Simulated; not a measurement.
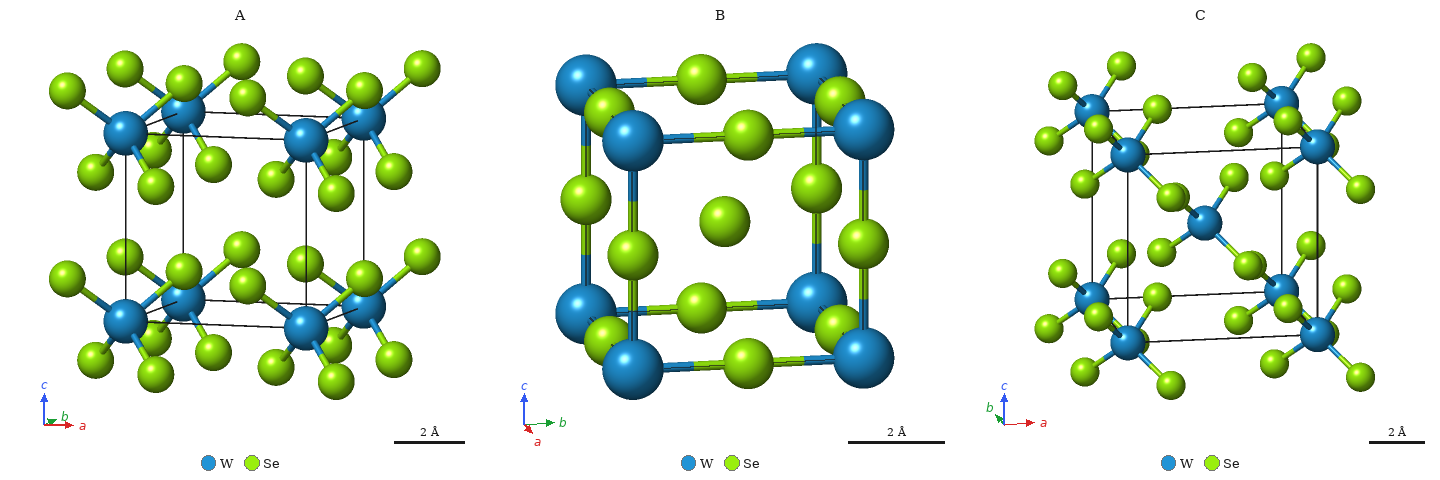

Three structures of WSe4, each relaxed to rest (conventional cells in solid outline, small ones repeated, each panel with its own scale). Method: DFT PBE, scalar-relativistic, plane waves, PAW, without spin polarisation.

> Name the structure in each panel.

A: 5 atoms a cell on a primitive cubic lattice, P-43m; B: 5 atoms a cell on a primitive cubic lattice, Pm-3m; C: 10 atoms a cell on a body-centred cubic lattice, I-43m.

> Rank them by energy, lowest first.

A, then C (+19 meV/atom) and B (+297 meV/atom), energies at zero smearing.

> Collect the results in a table.

| panel | structure | E − E(lowest) (meV/atom) | volume (Å³/atom) | gap (eV) |
| --- | --- | --- | --- | --- |
| A | P-43m | 0 | 32.6 | metal |
| C | I-43m | 19 | 35.0 | metal |
| B | Pm-3m | 297 | 23.6 | metal |

Some of these may be structure types tried for this composition rather than known phases, and the most stable form need not be among them. Gaps are taken on the k-mesh, the band path or extra points of each run.

Timing: 3 timed runs behind this (PBE cell relaxation; inputs of 5 atoms) took 55 to 99 s of wall time each, on one thread of Intel Xeon Platinum 8375C (Ice Lake). The hosts were shared, and the program was a development build.
